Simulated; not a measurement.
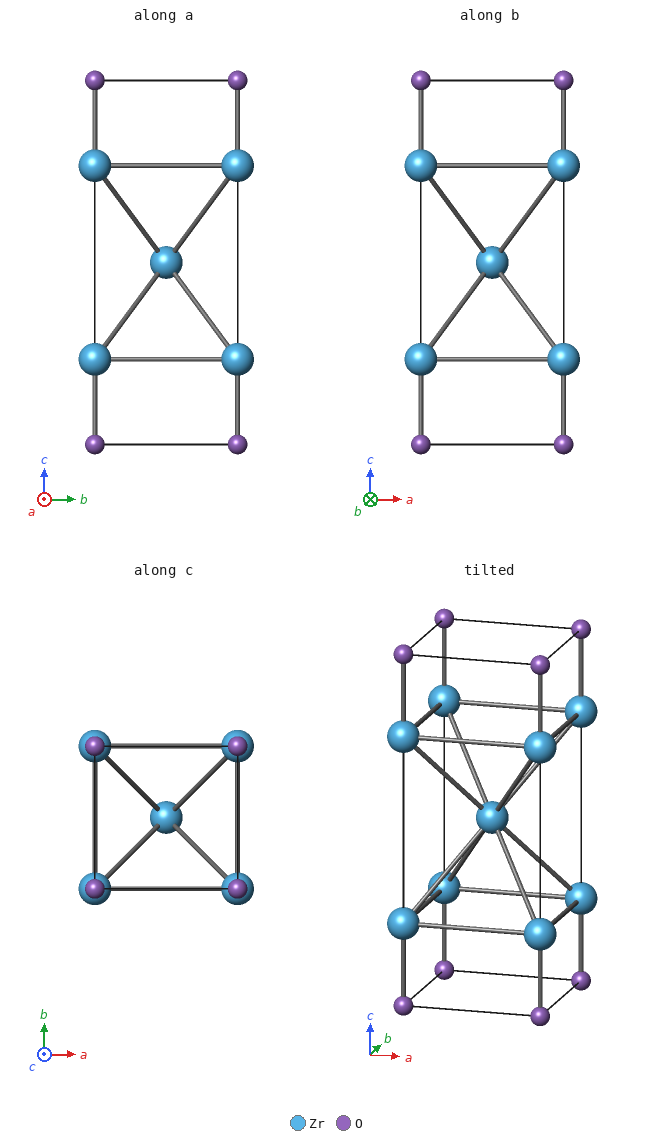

The structure above is drawn in ball-and-stick style and viewed along the a axis, along the b axis, along the c axis and slightly off an axis. One conventional unit cell is framed, with atoms on its boundary repeated.

Lattice parameters: a = 3.2698 Å, b = 3.2698 Å, c = 8.3404 Å, α = 90.000°, β = 90.000°, γ = 90.000°.

**From the views, write a CIF in P1 with every atom of the cell, with free fractional coordinates to two decimals.**

```cif
data_structure
_symmetry_space_group_name_H-M 'P 1'
_symmetry_Int_Tables_number 1
_cell_length_a 3.2698
_cell_length_b 3.2698
_cell_length_c 8.3404
_cell_angle_alpha 90.000
_cell_angle_beta 90.000
_cell_angle_gamma 90.000
_cell_volume 89.17
loop_
_atom_site_label
_atom_site_type_symbol
_atom_site_fract_x
_atom_site_fract_y
_atom_site_fract_z
_atom_site_occupancy
Zr1 Zr 0.50 0.50 0.50 1
Zr2 Zr 0.00 0.00 0.77 1
Zr3 Zr 0.00 0.00 0.23 1
O1 O 0.00 0.00 0.00 1
```

Starting structure: a random cell made by a generator, so it need not be a real form of the compound. It was relaxed with DFT PBE, scalar-relativistic, plane waves, PAW.

Run time: the PBE cell relaxation behind this (4 atoms in its input) took 80 s (wall time) on one thread of Arm Neoverse V2, with a peak memory of 0.55 GiB. Launch command: `dft run input.yaml --threads 1 --pin off --max-ram 2560MiB --backend cpu --events-out ev --progress --plain --runs-dir out`. The host was shared with other jobs. The program was a development build.
